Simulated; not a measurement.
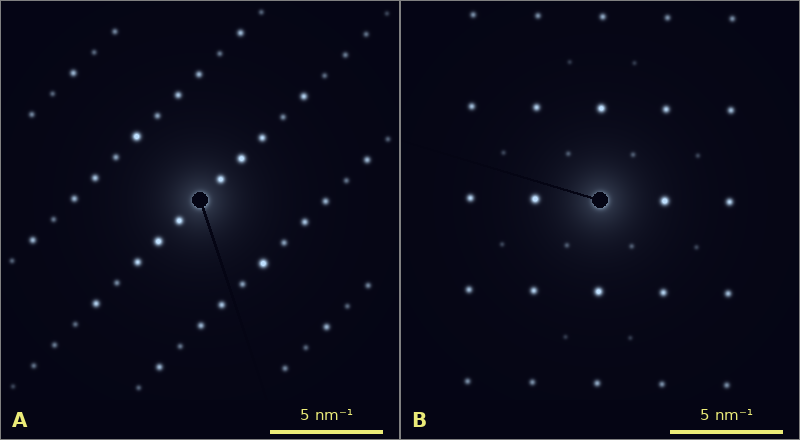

Kinematic electron diffraction patterns (300 kV, B = 0.5 Å², same scale, each along a low-index zone) of two structures of composition Ba2N, each relaxed at zero pressure with DFT PBE, scalar-relativistic, plane waves, PAW.

The structures (standard cells):
1. I4/mmm (No. 139), a = 3.506 Å, c = 15.148 Å, 6 atoms; generated start, possibly hypothetical
2. Fm-3m (No. 225), a = 6.859 Å, 12 atoms; generated start, possibly hypothetical

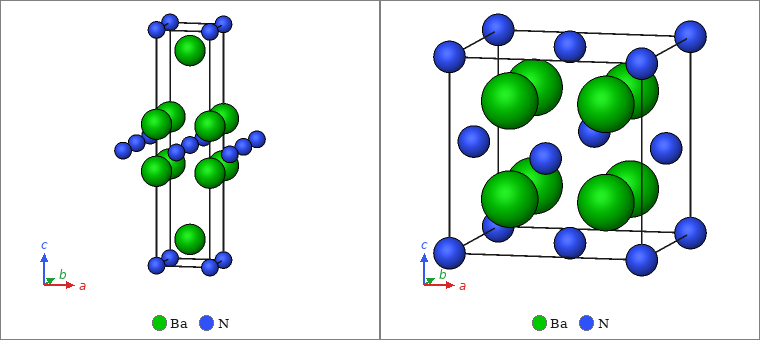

Drawings of the structures 1 to 2, from left to right (each may span several cells).

**Which pattern belongs to which structure, and along which zone?**

A is structure 1 along [110] or an equivalent direction: rectangular net of 0 0 2 at d = 7.57 Å and 1 -1 0 at d = 2.48 Å, 90.0° apart. B is structure 2 along [110] or an equivalent direction: centred rectangular net of -1 1 -1 (weak) at d = 3.96 Å and -1 1 1 (weak) at d = 3.96 Å, 70.5° apart (some points of this net are extinct or too weak to see).

**Rank the structures by their computed energy.**

Structure 1 (I4/mmm, 31.03 Å³ an atom) is the lowest of these; structure 2 (Fm-3m, 26.89 Å³ an atom) lies about 76 meV an atom higher. These are static energies at 0 K; other structures, not shown, may lie lower still.

Time and hardware: of two timed runs behind this (PBE cell relaxation; inputs of 3 atoms), the shorter needed 27 s of wall time and the longer 5.2 min, on one thread of Intel Xeon at 2.7 GHz. Launch command: `dft run input.yaml --threads 1 --pin off --max-ram 2560MiB --backend cpu --events-out ev --progress --plain --runs-dir out`. The hosts were shared, so the times are rough. The program was a development build.
